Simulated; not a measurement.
**B: geometry relaxation (part 2 of 2)**

B (2 atoms in the cell); DFT, PBE, PAW with the program's default frozen-core files, scalar-relativistic, no spin polarisation; cutoff 420 eV, 21×21×21 k-mesh, Fermi–Dirac smearing of 0.05 eV. Its volume is 0.40 times that of the source entry. It belongs to a series of runs on one base structure; here: shape and atoms relaxed at 0.4 of the volume.

Geometry of the input (Å; fractional positions):
```
-1.6482  1.6482  0.5882
1.6482  -1.6482  0.5882
1.6482  1.6482  -0.5882
B  -0.3750  -0.1250  -0.2500
B  0.3750  0.1250  0.2500
```

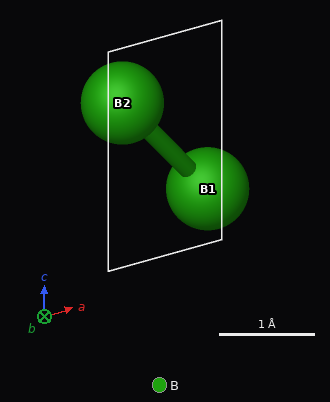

*The geometry at step 3 of the log (ball-and-stick view of the reduced cell, along the b axis; atoms are numbered from 1 in the order of the input).*

Output, continued:
```
SCF iter   1: F=—  HF=-302.202146 eV  |F-HF|=—  |Δ(HF+E_count)|=         —  Δρ=2.26e-2  dr2=1.40e-2  ethr=2.36e-4  ⟨swp⟩=1.0  Hψ=48047  notcnv=0
preconditioner: auto → none  [metal: Δε(μ)=0.014 eV  Ē_g=24.563 eV  σ=0.050 eV  W_gap=0.07  n_scr=0 (ndim 8)  ℏωp=36.0 eV  f_vac=0.000  D(μ)=0.33/eV (n_scr^D=4)]
SCF iter   2: F=—  HF=-302.197769 eV  |F-HF|=—  |Δ(HF+E_count)|=   4.38e-3  Δρ=9.55e-3  dr2=2.47e-3  ethr=2.33e-4  ⟨swp⟩=1.1  Hψ=5144  notcnv=0
SCF iter   3: F=—  HF=-302.196836 eV  |F-HF|=—  |Δ(HF+E_count)|=   9.33e-4  Δρ=1.85e-4  dr2=6.83e-7  ethr=4.11e-5  ⟨swp⟩=1.0  Hψ=5097  notcnv=0
SCF iter   4: F=—  HF=-302.196834 eV  |F-HF|=—  |Δ(HF+E_count)|=   1.76e-6  Δρ=3.14e-5  dr2=1.88e-8  ethr=3.33e-9  ⟨swp⟩=4.4  Hψ=14244  notcnv=0
SCF iter   5: F=-302.196834 eV  HF=-302.196834 eV  |F-HF|=1.95e-11  |Δ(HF+E_count)|=   2.01e-9  Δρ=3.09e-6  dr2=1.51e-10  ethr=3.13e-10  ⟨swp⟩=2.0  Hψ=14561  notcnv=0
SCF 5 converged in 5 iterations: F = -302.196834 eV  dr2 = 1.51e-10
  greatest PAW one-centre occupation: 0.711 electrons in one spin orbital (limit 2), on the B atom at site 1 (counted from 0), in its partial waves of l = 0
relax step   5: F+E_penalty+E_count = -302.19683445 eV  Δ(F+E_penalty+E_count) = -8.463e-2 eV  max|allowed force component| = 1.388e-17 eV/Å  Δτ_max = 0.0000 Å  P = +590.630 GPa  Ω = 6.391 Å³  energy of the carried Pulay correction = +2.203e-3 eV  fix = [volume]  reactions: volume +590.630 GPa  (5 SCF iters, dr2 threshold 2.00e-7 eV, accepted)
iter 1 solved again at ethr=5.03e-5 eV; its pass at ethr=3.10e-3 eV (dr2=3.02e-3 eV) is discarded
SCF iter   1: F=—  HF=-302.203230 eV  |F-HF|=—  |Δ(HF+E_count)|=         —  Δρ=1.05e-2  dr2=3.04e-3  ethr=5.03e-5  ⟨swp⟩=1.0  Hψ=45003  notcnv=0
preconditioner: auto → none  [metal: Δε(μ)=0.008 eV  Ē_g=24.557 eV  σ=0.050 eV  W_gap=0.04  n_scr=0 (ndim 8)  ℏωp=36.0 eV  f_vac=0.000  D(μ)=0.31/eV (n_scr^D=0)]
SCF iter   2: F=—  HF=-302.202295 eV  |F-HF|=—  |Δ(HF+E_count)|=   9.35e-4  Δρ=4.45e-3  dr2=5.41e-4  ethr=5.03e-5  ⟨swp⟩=1.0  Hψ=5082  notcnv=0
SCF iter   3: F=—  HF=-302.202094 eV  |F-HF|=—  |Δ(HF+E_count)|=   2.00e-4  Δρ=8.77e-5  dr2=1.45e-7  ethr=9.02e-6  ⟨swp⟩=1.0  Hψ=5091  notcnv=0
SCF iter   4: F=—  HF=-302.202094 eV  |F-HF|=—  |Δ(HF+E_count)|=   7.44e-7  Δρ=1.58e-5  dr2=4.35e-9  ethr=2.41e-9  ⟨swp⟩=4.0  Hψ=13806  notcnv=0
SCF iter   5: F=-302.202094 eV  HF=-302.202094 eV  |F-HF|=3.07e-12  |Δ(HF+E_count)|=  7.38e-10  Δρ=1.10e-6  dr2=2.22e-11  ethr=7.25e-11  ⟨swp⟩=1.6  Hψ=13176  notcnv=0
SCF 6 converged in 5 iterations: F = -302.202094 eV  dr2 = 2.22e-11
relax step   6: F+E_penalty+E_count = -302.20209350 eV  Δ(F+E_penalty+E_count) = -5.259e-3 eV  max|allowed force component| = 7.633e-17 eV/Å  Δτ_max = 0.0000 Å  P = +588.179 GPa  Ω = 6.391 Å³  energy of the carried Pulay correction = +2.382e-3 eV  fix = [volume]  reactions: volume +588.179 GPa  (5 SCF iters, dr2 threshold 2.00e-7 eV, accepted)
iter 1 solved again at ethr=1.08e-6 eV; its pass at ethr=3.10e-3 eV (dr2=6.47e-5 eV) is discarded
SCF iter   1: F=—  HF=-302.202280 eV  |F-HF|=—  |Δ(HF+E_count)|=         —  Δρ=1.55e-3  dr2=6.64e-5  ethr=1.08e-6  ⟨swp⟩=1.0  Hψ=40835  notcnv=0
preconditioner: auto → none  [metal: Δε(μ)=0.001 eV  Ē_g=24.558 eV  σ=0.050 eV  W_gap=0.01  n_scr=0 (ndim 8)  ℏωp=36.0 eV  f_vac=0.000  D(μ)=0.36/eV (n_scr^D=4)]
SCF iter   2: F=—  HF=-302.202259 eV  |F-HF|=—  |Δ(HF+E_count)|=   2.10e-5  Δρ=6.60e-4  dr2=1.19e-5  ethr=1.08e-6  ⟨swp⟩=1.0  Hψ=5082  notcnv=0
SCF iter   3: F=-302.202255 eV  HF=-302.202255 eV  |F-HF|=1.45e-10  |Δ(HF+E_count)|=   4.32e-6  Δρ=1.41e-5  dr2=3.52e-9  ethr=3.33e-9  ⟨swp⟩=3.1  Hψ=16828  notcnv=0
SCF 7 converged in 3 iterations: F = -302.202255 eV  dr2 = 3.52e-9
relax step   7: F+E_penalty+E_count = -302.20225513 eV  Δ(F+E_penalty+E_count) = -1.616e-4 eV  max|allowed force component| = 2.082e-17 eV/Å  Δτ_max = 0.0000 Å  P = +588.525 GPa  Ω = 6.391 Å³  energy of the carried Pulay correction = +2.356e-3 eV  fix = [volume]  reactions: volume +588.525 GPa  (3 SCF iters, dr2 threshold 2.00e-7 eV, accepted)
Basis set: ecut = 420 eV, 119 PW (Γ), FFT grids on a1+a2, a2, a3, exchange–correlation on 30×30×30 points (8 copies of the dense FFT grid, shifted against one another)
Initial wavefunctions: pseudopotential atomic-orbital guess (no wavefunctions were taken with the density)
iter 1 solved again at ethr=2.12e-7 eV; its pass at ethr=3.10e-3 eV (dr2=1.27e-5 eV) is discarded
SCF iter   1: F=—  HF=-302.215325 eV  |F-HF|=—  |Δ(HF+E_count)|=         —  Δρ=1.53e-3  dr2=1.27e-5  ethr=2.12e-7  ⟨swp⟩=2.1  Hψ=48817  notcnv=0
preconditioner: auto → none  [metal: Δε(μ)=0.004 eV  Ē_g=24.553 eV  σ=0.050 eV  W_gap=0.02  n_scr=0 (ndim 8)  ℏωp=36.0 eV  f_vac=0.000  D(μ)=0.36/eV (n_scr^D=4)]
SCF iter   2: F=—  HF=-302.215346 eV  |F-HF|=—  |Δ(HF+E_count)|=   2.07e-5  Δρ=7.71e-4  dr2=3.24e-6  ethr=2.12e-7  ⟨swp⟩=1.0  Hψ=5082  notcnv=0
SCF iter   3: F=—  HF=-302.215353 eV  |F-HF|=—  |Δ(HF+E_count)|=   7.14e-6  Δρ=2.96e-6  dr2=1.22e-10  ethr=7.50e-11  ⟨swp⟩=3.9  Hψ=18533  notcnv=0
SCF iter   4: F=-302.215353 eV  HF=-302.215353 eV  |F-HF|=1.59e-12  |Δ(HF+E_count)|=  3.51e-11  Δρ=4.66e-7  dr2=2.41e-12  ethr=2.03e-12  ⟨swp⟩=1.9  Hψ=13798  notcnv=0
SCF 8 converged in 4 iterations: F = -302.215353 eV  dr2 = 2.41e-12
  greatest PAW one-centre occupation: 0.708 electrons in one spin orbital (limit 2), on the B atom at site 1 (counted from 0), in its partial waves of l = 0
relax step   8: F+E_penalty+E_count = -302.21535265 eV  Δ(F+E_penalty+E_count) = -1.310e-2 eV  max|allowed force component| = 6.939e-18 eV/Å  Δτ_max = 0.0000 Å  P = +589.804 GPa  Ω = 6.391 Å³  fix = [volume]  reactions: volume +589.804 GPa  stress off target by 2.60e0 GPa on what of the cell is left free  SCF on the basis re-selected at this cell (its energy is not comparable with the rows above)  (4 SCF iters)
basis re-selected at this cell: Δ(F+E_penalty+E_count) = -1.310e-2 eV, ΔP = +1.279 GPa vs the last step (what re-selecting the basis moved, of the pressure what is left beyond the Pulay correction that the steps carried, after the strain that the cell walked since its last selection, with what the two solves' SCF thresholds leave and, on support functions, any second-order correction that the steps lacked; it is no measure of the basis error at this ecutwfc). The dense FFT grid was sized anew with the basis: this SCF ran on 15×15×15 points, the steps before it on 12×18×18, so part of this shift can come from that change (see relax.cell in the input reference). This SCF's stress stands 2.60e0 GPa from its target on what of the cell is left free (relax.cell.stress_tol is 7.50e-1 GPa) and its largest allowed force component is 6.94e-18 eV/Å (relax.f_tol is 5.00e-3 eV/Å): not within both, so this SCF does not close the relaxation
iter 1 solved again at ethr=8.43e-7 eV; its pass at ethr=3.10e-3 eV (dr2=5.06e-5 eV) is discarded
SCF iter   1: F=—  HF=-302.215527 eV  |F-HF|=—  |Δ(HF+E_count)|=         —  Δρ=1.37e-3  dr2=5.19e-5  ethr=8.43e-7  ⟨swp⟩=1.1  Hψ=40899  notcnv=0
preconditioner: auto → none  [metal: Δε(μ)=0.014 eV  Ē_g=24.553 eV  σ=0.050 eV  W_gap=0.07  n_scr=0 (ndim 8)  ℏωp=36.0 eV  f_vac=0.000  D(μ)=0.32/eV (n_scr^D=4)]
SCF iter   2: F=—  HF=-302.215511 eV  |F-HF|=—  |Δ(HF+E_count)|=   1.58e-5  Δρ=5.85e-4  dr2=9.31e-6  ethr=8.43e-7  ⟨swp⟩=1.0  Hψ=5082  notcnv=0
SCF iter   3: F=-302.215507 eV  HF=-302.215507 eV  |F-HF|=1.10e-10  |Δ(HF+E_count)|=   3.39e-6  Δρ=1.25e-5  dr2=2.72e-9  ethr=3.33e-9  ⟨swp⟩=3.1  Hψ=16814  notcnv=0
SCF 9 converged in 3 iterations: F = -302.215507 eV  dr2 = 2.72e-9
relax step   9: F+E_penalty+E_count = -302.21550736 eV  Δ(F+E_penalty+E_count) = -1.547e-4 eV  max|allowed force component| = 2.082e-17 eV/Å  Δτ_max = 0.0000 Å  P = +589.529 GPa  Ω = 6.391 Å³  energy of the carried Pulay correction = +1.886e-5 eV  fix = [volume]  reactions: volume +589.529 GPa  (3 SCF iters, dr2 threshold 2.00e-7 eV, accepted)
iter 1 solved again at ethr=2.81e-9 eV; its pass at ethr=3.10e-3 eV (dr2=1.69e-7 eV) is discarded
SCF iter   1: F=—  HF=-302.215487 eV  |F-HF|=—  |Δ(HF+E_count)|=         —  Δρ=1.63e-5  dr2=3.22e-9  ethr=2.81e-9  ⟨swp⟩=3.2  Hψ=51661  notcnv=0
preconditioner: auto → none  [metal: Δε(μ)=0.016 eV  Ē_g=24.553 eV  σ=0.050 eV  W_gap=0.08  n_scr=0 (ndim 8)  ℏωp=36.0 eV  f_vac=0.000  D(μ)=0.32/eV (n_scr^D=4)]
SCF iter   2: F=-302.215487 eV  HF=-302.215487 eV  |F-HF|=5.32e-10  |Δ(HF+E_count)|=   2.06e-9  Δρ=8.15e-6  dr2=7.86e-10  ethr=5.36e-11  ⟨swp⟩=3.3  Hψ=11977  notcnv=0
SCF 10 converged in 2 iterations: F = -302.215487 eV  dr2 = 7.86e-10
relax step  10: F+E_penalty+E_count = -302.21548675 eV  Δ(F+E_penalty+E_count) = +2.061e-5 eV  max|allowed force component| = 2.776e-17 eV/Å  Δτ_max = 0.0000 Å  P = +589.523 GPa  Ω = 6.391 Å³  fix = [volume]  reactions: volume +589.523 GPa  stress off target by 2.20e-1 GPa on what of the cell is left free  SCF on the basis re-selected at this cell (its energy is not comparable with the rows above)  (2 SCF iters)
basis re-selected at this cell: Δ(F+E_penalty+E_count) = +2.061e-5 eV, ΔP = -0.006 GPa vs the last step (what re-selecting the basis moved, of the pressure what is left beyond the Pulay correction that the steps carried, after the strain that the cell walked since its last selection, with what the two solves' SCF thresholds leave and, on support functions, any second-order correction that the steps lacked; it is no measure of the basis error at this ecutwfc). This SCF's stress stands 2.20e-1 GPa from its target on what of the cell is left free (relax.cell.stress_tol is 7.50e-1 GPa) and its largest allowed force component is 2.78e-17 eV/Å (relax.f_tol is 5.00e-3 eV/Å): within both
SCF converged after 2 iterations
Free energy (F): -302.215487 eV
Harris-Foulkes:  -302.215487 eV  (|F-HF|=5.32e-10)
Internal energy: -302.212761 eV  (E = F + TS)
E sigma→0 (E₀):  -302.214124 eV
Entropy (-TS):   -0.002726 eV (-1.363 meV/atom)
Fermi energy:    25.178744 eV
--- Per-component energies (eV) ---
  E_band       = 85.291675
  E_kinetic    = 141.650086
  E_local      = 10.900202  (includes V_loc(G=0)·N_el)
  E_nonlocal   = 30.401411
  E_hartree    = 0.860825
  E_xc         = -76.500837
  E_vxc        = -92.114194  (∫ρ·V_xc dr)
  E_paw        = -159.308044  (= ΣΔE_a)
  E_vpaw       = -7.267479  (= ΣTr[D̂ρ^β])
  E_aug_tail   = -0.000009  (compensation charges beyond the density's cutoff)
  E_ewald      = -250.216395
  E_smearing   = -0.002726  (= −TS)
  E_closure    = 0.000000  (closes the sum)
  Σ components = -302.215487   (vs F -302.215487, Δ=0.00e0)
--- Forces (eV/Å), atoms counted from 1 ---
  atom   1  B      0.00000000     0.00000000     0.00000000
  atom   2  B      0.00000000    -0.00000000     0.00000000
  max |Σ_I F_I| component: 0.00e0 eV/Å
--- Stress (GPa, compression-positive) ---
      589.413298       0.000000      -0.000000
        0.000000     589.413298       0.000000
        0.000000       0.000000     589.742973
  P = ⅓ Tr σ = 589.5232 GPa (5895.232 kbar)
--- Relaxed structure (8 steps of the walk, 8 accepted, 2 SCFs on fresh bases) ---
  F+E_penalty+E_count = -302.21548675 eV   max|allowed force component| = 2.776e-17 eV/Å   (the final SCF, on the basis selected at the relaxed cell)
  cell:  # Å, volume = 6.3915 Å³
    - [-1.5055928028301855, 1.5055928028301855, 0.7048948714772955]
    - [1.5055928028301855, -1.5055928028301855, 0.7048948714772955]
    - [1.5055928028301855, 1.5055928028301855, -0.7048948714772955]
  atoms:
    - { symbol: B, position: [-0.375, -0.125, -0.25] }
    - { symbol: B, position: [0.375, 0.125, 0.25] }
```

Trajectory as extended XYZ (Å, eV, eV/Å), 10 frames, from step=1 to step=10:
```
2
Lattice="-1.6482 1.6482 0.5882 1.6482 -1.6482 0.5882 1.6482 1.6482 -0.5882" Properties=species:S:1:pos:R:3:forces:R:3 step=1 energy=-298.69459 pressure_GPa=741.36
B     0.0000   -0.8241   -0.1470    0.0000   0.0000   0.0000
B     0.0000    0.8241    0.1470    0.0000   0.0000   0.0000
2
Lattice="-1.6090 1.6090 0.6172 1.6090 -1.6090 0.6172 1.6090 1.6090 -0.6172" Properties=species:S:1:pos:R:3:forces:R:3 step=2 energy=-300.56526 pressure_GPa=677.17
B     0.0000   -0.8045   -0.1543    0.0000   0.0000   0.0000
B     0.0000    0.8045    0.1543    0.0000   0.0000   0.0000
2
Lattice="-1.5718 1.5718 0.6468 1.5718 -1.5718 0.6468 1.5718 1.5718 -0.6468" Properties=species:S:1:pos:R:3:forces:R:3 step=3 energy=-301.64892 pressure_GPa=630.88
B     0.0000   -0.7859   -0.1617    0.0000   0.0000   0.0000
B     0.0000    0.7859    0.1617    0.0000   0.0000   0.0000
2
Lattice="-1.5354 1.5354 0.6778 1.5354 -1.5354 0.6778 1.5354 1.5354 -0.6778" Properties=species:S:1:pos:R:3:forces:R:3 step=4 energy=-302.11221 pressure_GPa=600.36
B     0.0000   -0.7677   -0.1695    0.0000   0.0000   0.0000
B     0.0000    0.7677    0.1695    0.0000   0.0000   0.0000
2
Lattice="-1.5147 1.5147 0.6964 1.5147 -1.5147 0.6964 1.5147 1.5147 -0.6964" Properties=species:S:1:pos:R:3:forces:R:3 step=5 energy=-302.19683 pressure_GPa=590.63
B     0.0000   -0.7574   -0.1741    0.0000   0.0000   0.0000
B     0.0000    0.7574    0.1741    0.0000   0.0000   0.0000
2
Lattice="-1.5054 1.5054 0.7050 1.5054 -1.5054 0.7050 1.5054 1.5054 -0.7050" Properties=species:S:1:pos:R:3:forces:R:3 step=6 energy=-302.20209 pressure_GPa=588.18
B     0.0000   -0.7527   -0.1763    0.0000   0.0000   0.0000
B     0.0000    0.7527    0.1763    0.0000   0.0000   0.0000
2
Lattice="-1.5068 1.5068 0.7038 1.5068 -1.5068 0.7038 1.5068 1.5068 -0.7038" Properties=species:S:1:pos:R:3:forces:R:3 step=7 energy=-302.20225 pressure_GPa=588.53
B     0.0000   -0.7534   -0.1759    0.0000   0.0000   0.0000
B     0.0000    0.7534    0.1759    0.0000   0.0000   0.0000
2
Lattice="-1.5068 1.5068 0.7038 1.5068 -1.5068 0.7038 1.5068 1.5068 -0.7038" Properties=species:S:1:pos:R:3:forces:R:3 step=8 energy=-302.21535 pressure_GPa=589.80
B     0.0000   -0.7534   -0.1759    0.0000   0.0000   0.0000
B     0.0000    0.7534    0.1759    0.0000   0.0000   0.0000
2
Lattice="-1.5056 1.5056 0.7049 1.5056 -1.5056 0.7049 1.5056 1.5056 -0.7049" Properties=species:S:1:pos:R:3:forces:R:3 step=9 energy=-302.21551 pressure_GPa=589.53
B     0.0000   -0.7528   -0.1762    0.0000   0.0000   0.0000
B     0.0000    0.7528    0.1762    0.0000   0.0000   0.0000
2
Lattice="-1.5056 1.5056 0.7049 1.5056 -1.5056 0.7049 1.5056 1.5056 -0.7049" Properties=species:S:1:pos:R:3:forces:R:3 step=10 energy=-302.21549 pressure_GPa=589.52
B     0.0000   -0.7528   -0.1762    0.0000   0.0000   0.0000
B     0.0000    0.7528    0.1762    0.0000   0.0000   0.0000
```

Summary:

| quantity | value |
| --- | --- |
| outcome | converged |
| space group (tolerance 0.01 Å) | I4₁/amd (141) |
| electrons treated | 6 |
| free energy | −302.2155 eV |
| Fermi energy | 25.179 eV |
| pressure | 589.52 GPa |
| final volume | 6.39 Å³ |
| largest force (length of the vector) at the end | under 0.001 eV/Å |
| final cell | a = 2.243 Å, b = 2.243 Å, c = 2.243 Å, α = 95.67°, β = 95.67°, γ = 143.37° |
| hardware | 1 thread of AMD EPYC (Zen 4), 64 GiB of memory available, shared host |
| wall time | 16 s |
| peak memory | 0.4 GiB |

Notes:

The cell is under a pressure of 590 GPa at this level, so it is not at its volume of zero pressure.
